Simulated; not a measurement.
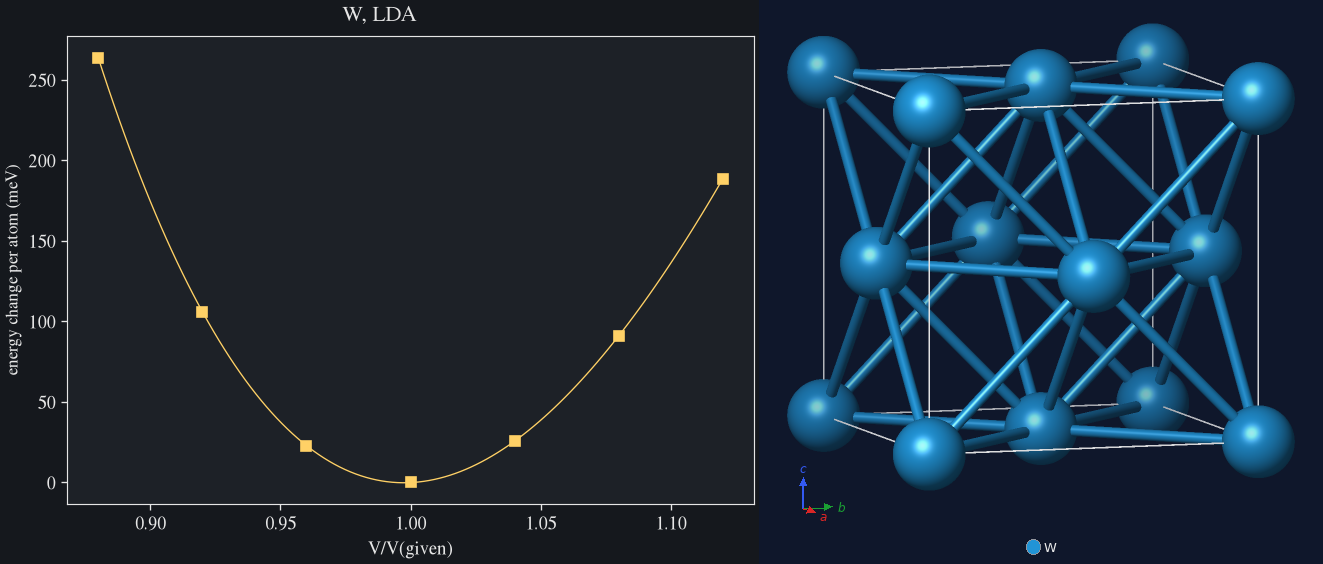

The plot gives the computed energy change per atom against V/V(given) for W, space group Fm-3m (No. 225). The conventional cell is drawn beside the plot.

The given structure:
```
W
1.0
     0.00000    1.98711    1.98711
     1.98711    0.00000    1.98711
     1.98711    1.98711    0.00000
W
1
Direct
  0.00000 0.00000 0.00000
```

How it was computed, with an electronic-structure code: plane-wave DFT, scalar-relativistic PAW made under PBE with cores redone for the functional, no dispersion; the given relaxed cell is scaled uniformly, energy at zero smearing counts from the unscaled cell, pressure at the given Fermi-Dirac smearing is positive in compression. Level: LDA, no spin polarisation.

wave cutoff 420 eV; smearing width 0.1 eV; k mesh 15×15×15.

V(given) is 15.69 Å³/atom.

From this curve and the settings, what does the calculation give for the pressure at the same points?

The pressure falls from 51.18 GPa at V/V(given) 0.88 to −28.26 GPa at 1.12, and changes sign near 1.00.

| V/V(given) | pressure (GPa) |
| --- | --- |
| 0.88 | 51.18 |
| 0.92 | 30.30 |
| 0.96 | 13.33 |
| 1.00 | −0.43 |
| 1.04 | −11.65 |
| 1.08 | −20.80 |
| 1.12 | −28.26 |

Time and hardware: 7 timed runs behind this took 0.7 to 0.91 s of wall time each (median 0.71 s), on 2 threads (processor not recorded). The program was a development build.
